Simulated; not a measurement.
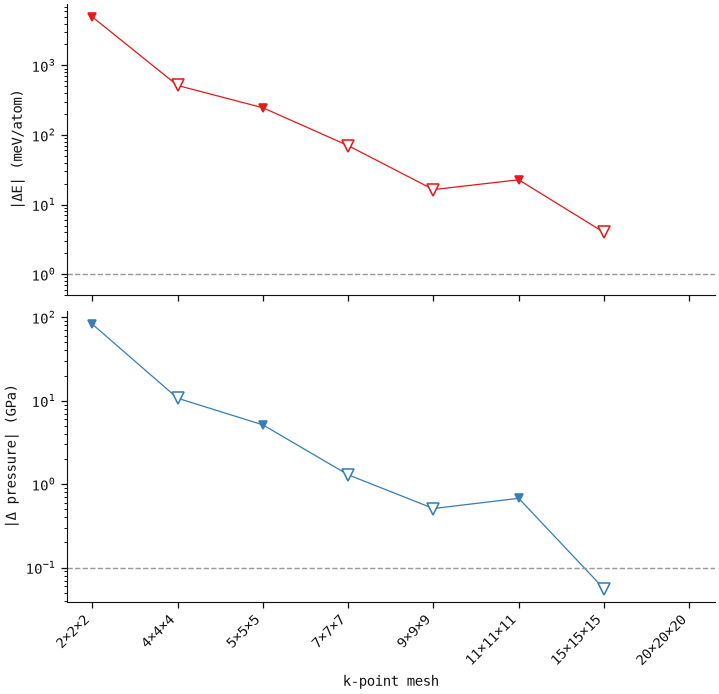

Convergence test: the k-point mesh is varied and all else is held.
System: Ir (Fm-3m, 1 atom in the cell).
Method: DFT, LDA (PW92), plane waves (420 eV) with PAW, scalar-relativistic; Fermi–Dirac smearing of 0.1 eV.
ΔE is the free energy less its value at the densest setting, 20×20×20.
Dashed lines or grey bands mark the tolerance: 1 meV/atom and 0.1 GPa.
On logarithmic panels, open markers lie below the reference value and filled ones above.

Q: From which setting is the free energy converged to 1 meV/atom?

A: The free energy at the last setting but one, 15×15×15, is still more than 1 meV/atom from the densest setting's value, so the scan doesn't show it converged. It is off by 5000 meV/atom at 2×2×2, 70 meV/atom at 7×7×7 and 4 meV/atom at 15×15×15.

Q: And the pressure, to 0.1 GPa?

A: The pressure is within 0.1 GPa of the densest setting's value from 15×15×15 on. That rests on a single mesh and may be a chance crossing. It is off by 83 GPa at 2×2×2, 1.3 GPa at 7×7×7 and 0.68 GPa at 11×11×11.

Timing: 8 timed runs behind this took 0.26 to 1.6 s of wall time each (median 0.38 s), on 2 threads of Arm Neoverse V2. Launch command: `dft run input.yaml --threads 2 --pin off --max-ram 5120MiB --backend cpu --events-out ev --progress --plain --runs-dir out`. The hosts were shared, and the program was a development build.
